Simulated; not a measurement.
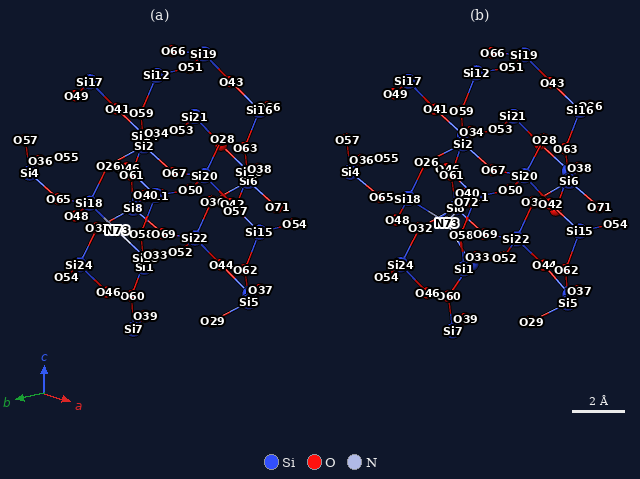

The structure of a defect cell of composition Si24O48N (cell charge +1) before (left) and after (right) a relaxation, at one scale.

The picture is a ball-and-stick view of the atoms within 5.8 Å of the atom that moves most (axes of the cell of the calculation (origin shifted)), seen from a free direction.

These are results of DFT, PBEsol, PAW, plane waves, not measurements. Settings: plane-wave cutoff 420 eV; k-point mesh 1 × 1 × 1; mesh shifted by (0.25, 0.25, 0.25); collinear spin; atoms relaxed in a fixed cell; force threshold 0.03 eV/Å; at most 80 steps.

### Describe what moved and what it gained.

After 10 accepted moves (11 points after the start) the energy has fallen by 6.486 eV per cell of the calculation. Largest force component: 3.8 eV/Å at the start, 0.025 eV/Å at the end. The line search rejected the trial step at point 5 of the run, counted from 0. The atom that moves furthest is an O atom (0.68 Å along [−1 1 −1]). By element the largest moves are O 0.68 Å, N 0.50 Å, Si 0.29 Å. The cell stays as it was. Some distances before and after: N–O 2.308 → 1.221 Å, Si–Si 3.072 → 3.543 Å, O–Si 2.472 → 2.857 Å, N–Si 1.596 → 1.890 Å. New near contacts form: N–O (2.31 → 1.22 Å). Among the angles between lasting bonds that change: O–Si–N 111.3° → 96.1°, O–Si–N 109.9° → 98.7°, O–Si–N 109.6° → 100.3°. The program noted that the starting moments weren't kept. The run may lie on a higher electronic state than the lowest, so the end point isn't shown to be the ground-state structure.

Limits of the set-up: the cell is charged, on a uniform background, and energies carry no finite-size correction.

A run of the PBEsol relaxation behind this (73 atoms in its input) took 11 s (wall time) on one NVIDIA GB200 GPU, with 8 threads of Arm Neoverse V2. Launch command: `dft run in.yaml --threads 8 --pin off --max-ram 118750MiB --runs-dir r --events-out ev --progress --plain --backend cuda --devices 0, --max-vram 170GiB`. The host was shared, so the time is rough. The program was a development build.
